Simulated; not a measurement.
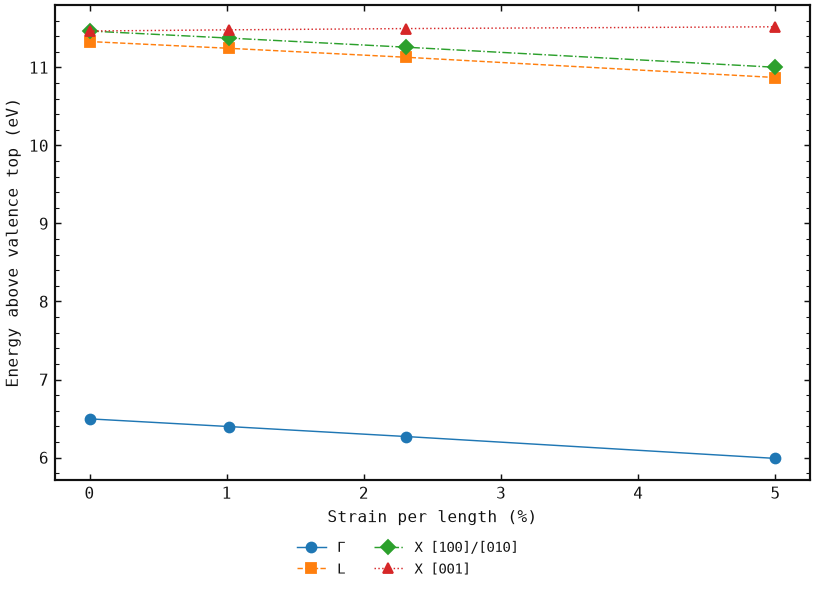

Lowest conduction level at each named k point, counted from the valence-band top at X [100]/[010].

System: fluorite-type MgF$_{2}$, space group Fm-3m, 3 atoms in the primitive cell, relaxed with r2SCAN; unstrained, cubic a = 4.923 Å. The cell is strained along z with the other two lengths held; symmetry fixes the atoms. Points keep the names of the unstrained cell; those that the strain makes unlike carry their directions on the cubic axes x, y, z. Computed with an electronic-structure code: PBE, built-in PAW set, no spin polarisation, no spin-orbit coupling, 10×10×10 k mesh, 420 eV cutoff, Fermi-Dirac smearing of 0.02 eV.

Q: How does the strain split the X points of the conduction band?

A: Unstrained, the X points are equivalent. At +5 % the lowest conduction level is 11.00 eV at X [100]/[010] and 11.52 eV at X [001] above the valence top, a splitting of 0.52 eV, or 104 meV for each 1 % of strain on average.

Q: Which of these conduction levels is lowest, and does that change?

A: The lowest is the one at Γ, over the whole range, so among these points the gap stays indirect.

The values:
| strain | Γ (eV) | L (eV) | X [100]/[010] (eV) | X [001] (eV) |
| --- | --- | --- | --- | --- |
| 0 % | 6.50 | 11.33 | 11.47 | 11.47 |
| +1.02 % | 6.40 | 11.24 | 11.38 | 11.48 |
| +2.31 % | 6.27 | 11.13 | 11.26 | 11.50 |
| +5 % | 5.99 | 10.87 | 11.00 | 11.52 |

LDA, GGA and most meta-GGA functionals understate gaps. The cell was built by a generator and needn't be a form met in nature. The usual form of MgF2 is rutile.

Run times: 4 timed runs behind this (PBE single point; inputs of 3 atoms) needed 0.58 to 2.7 s of wall time each, on 4 threads of Arm Neoverse V1 or Intel Xeon 6975P-C (Granite Rapids), where recorded. Launch command of the longest: `dft run input.yaml --threads 4 --pin off --max-ram 3686MiB --backend cpu --events-out ev --progress --plain --runs-dir out`. Some hosts were shared, so the times are rough. The program was a development build.
